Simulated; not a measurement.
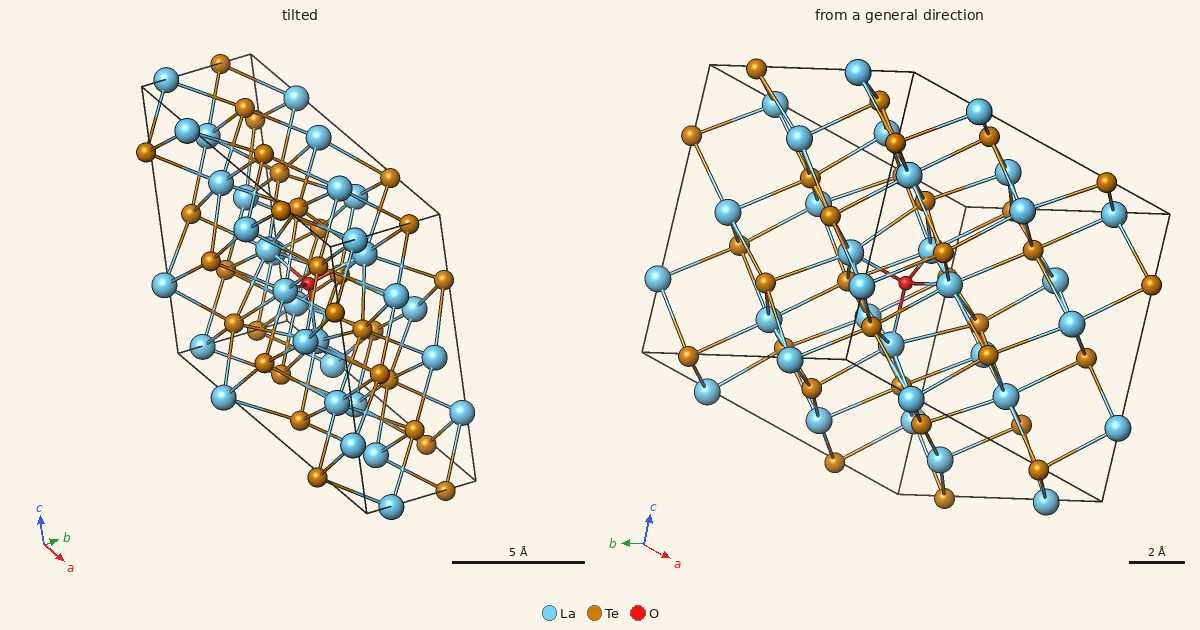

Structure drawing (ball-and-stick), viewed slightly off an axis and from a general direction. The supercell is outlined; an atom on or near a face, edge or corner is repeated at each equivalent position. The host is LaTe, in a cell of 32 sites, and the cell is neutral.

### What defect is present?

An interstitial oxygen atom. It is bonded to four La in a tetrahedral arrangement at about 2.4 Å.

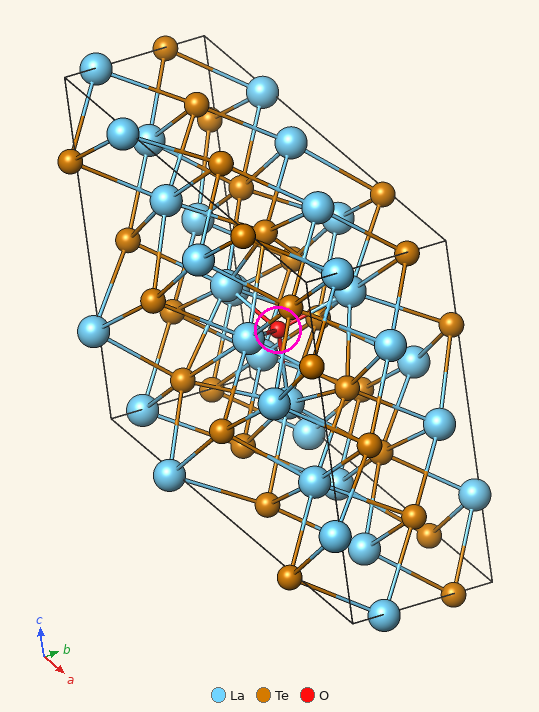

The same cell with a ring at the defect's site.

The atoms were relaxed in the host's cell with the program, DFT PBE, scalar-relativistic, plane waves, PAW.

The PBE relaxation behind this (33 atoms in its input) took 4.6 min (wall time) on 8 threads of Arm Neoverse V1, with a peak memory of 5.3 GiB. The machine was shared, and the program was a development build.
